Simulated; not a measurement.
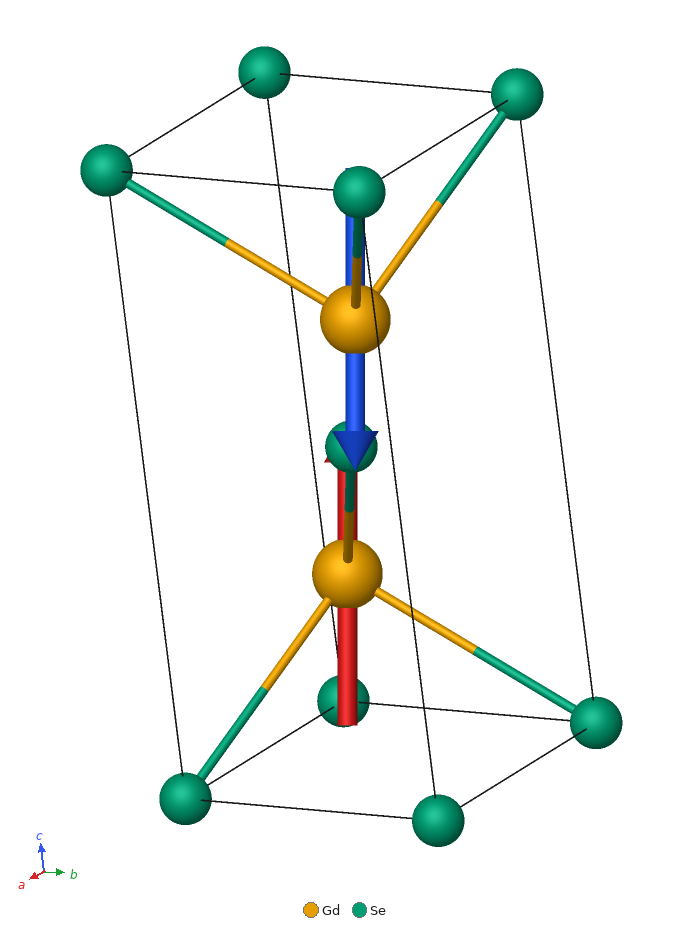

Ball-and-stick drawing of the structure, looking slightly off an axis. The edges of the cell (the run's own, in a reduced setting) are marked. Arrows are the site magnetic moments above 0.25 μB (those induced on non-metal atoms are left out); longer means larger, and red and blue are up and down (without spin-orbit coupling the axis itself is arbitrary).

This is the state reached for GdSe. All computed values are from DFT r2SCAN, scalar-relativistic, plane waves, PAW. Settings: cutoff 500 eV, k-points about 0.19 Å⁻¹ apart, Gaussian smearing of 0.05 eV, collinear spins.

What order do the moments form, and how large are they?

Antiferromagnetic (within this cell). Site moments: 1 Gd +7.1 μB and 1 Gd −7.1 μB. The net spin moment of the whole cell is 0.0 μB.

Starting structure: a structure type known for this compound. The cell was then strained or its atoms displaced on purpose. It was relaxed at fixed volume with the program, DFT r2SCAN, scalar-relativistic, plane waves, PAW.

The r2SCAN fixed-volume relaxation behind this (4 atoms in its input) took 70 s (wall time) on 2 threads of Intel Xeon Platinum 8488C (Sapphire Rapids), with a peak memory of 1 GiB. The host was shared with other jobs. The program was a development build.
